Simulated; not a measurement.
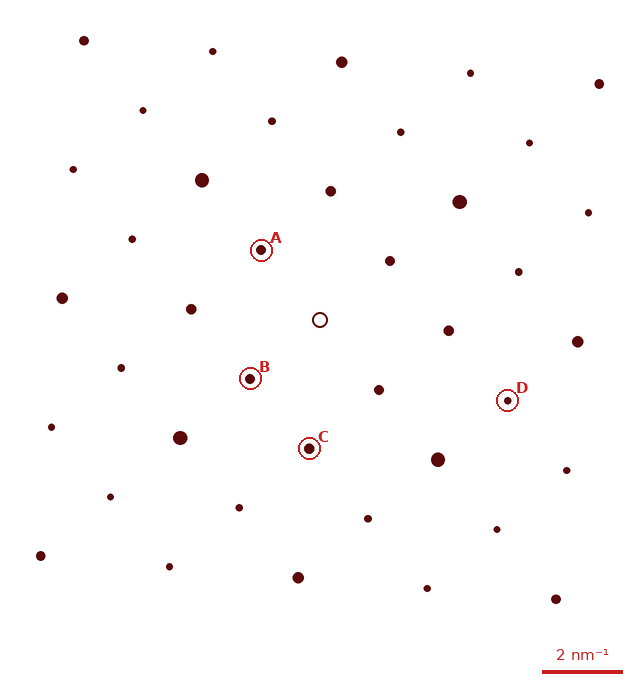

Kinematic zone-axis pattern, calculated for 300 keV electrons with B = 0.3 Å². The zone axis points towards the electron source and the pattern is seen from the source side.

The sample is ThAs, space group P4_2/mmc (No. 131), a = 4.327 Å, c = 7.708 Å. Structure: coordinates from a relaxation at fixed volume with DFT PBE, scalar-relativistic, plane waves, PAW; the starting structure was generated, so it need not be a known form of this composition.

Spot A is indexed -1 0 0 and spot B 0 -1 0.

**What are the indices of the remaining marked spots?**

C = −A + B = 1 -1 0 (d = 3.060 Å). D = −2A − B = 2 1 0 (d = 1.935 Å).

**Find the zone axis.**

The cross product of A and B is parallel to [001]; every spot obeys hu + kv + lw = 0.

Run time: a run of the PBE fixed-volume relaxation behind this (4 atoms in its input) took 13 s (wall time) on 2 threads of AMD EPYC 9R45 (Zen 5). The host was shared, and the program was a development build.
